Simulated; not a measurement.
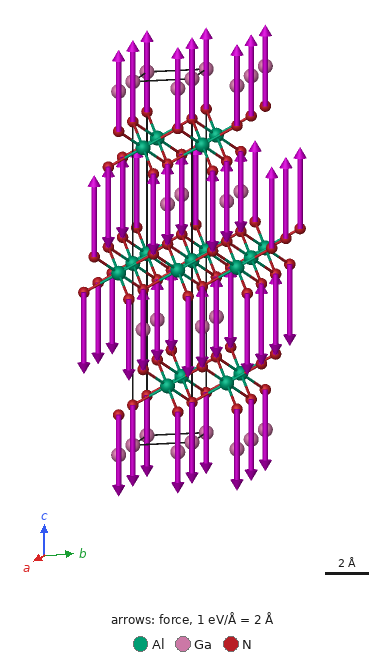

Starting geometry of solid AlGaN2 (built on the AlCuO2-166 type type) with the computed forces as purple arrows. Style: ball-and-stick. Shown: the conventional cell (3 times the calculation's cell), repeated 2 × 2 × 1 with one cell outlined, slightly off an axis. Lengths and directions refer to the drawn axes.

Level of theory: DFT, PBEsol, plane waves, PAW. Settings: plane-wave cutoff 420 eV; k-point mesh 8 × 8 × 8; occupations fermi dirac; smearing width 0.03 eV; no spin polarisation; cell and atoms relaxed; force threshold 0.01 eV/Å; at most 120 steps.

What follows when this structure is relaxed?

Answer. It isn't relaxed: the largest force vector, on N atoms, is 1.97 eV/Å. The atoms end up moving mostly along the starting forces (cosine between the two patterns 1.00). After 9 accepted moves (12 points after the start) the energy has fallen by 160 meV per atom. The largest force component goes from 2 to 0.00018 eV/Å. The pressure goes from 0.25 to 0.00 GPa. The SCF was repeated 3 times at an unchanged geometry on a basis and grid sized afresh for the cell, which shifted the energy by 5.1 meV per atom at most. The largest moves relative to the cell, 0.047 Å, are those of N atoms. Al and Ga stay in place. The drawn cell changes as follows: a = b 2.938 → 3.114 Å (+6.0 %), c 17.519 → 16.370 Å (−6.6 %); the volume changes by +5.0 %. Near-neighbour distances that change, for instance: Ga–N 1.925 → 1.752 Å, Al–N 1.967 → 2.046 Å. Among the angles between lasting bonds that change: N–Al–N 96.7° → 99.1°, Al–N–Al 96.7° → 99.1°, N–Al–N 83.3° → 80.9°. The space group stays R-3m (No. 166). The run took 37 s on 2 threads of Intel(R) Xeon(R) Processor @ 2.50GHz (Skylake/Cascade Lake), on a shared host, peak memory 0.4 GiB.
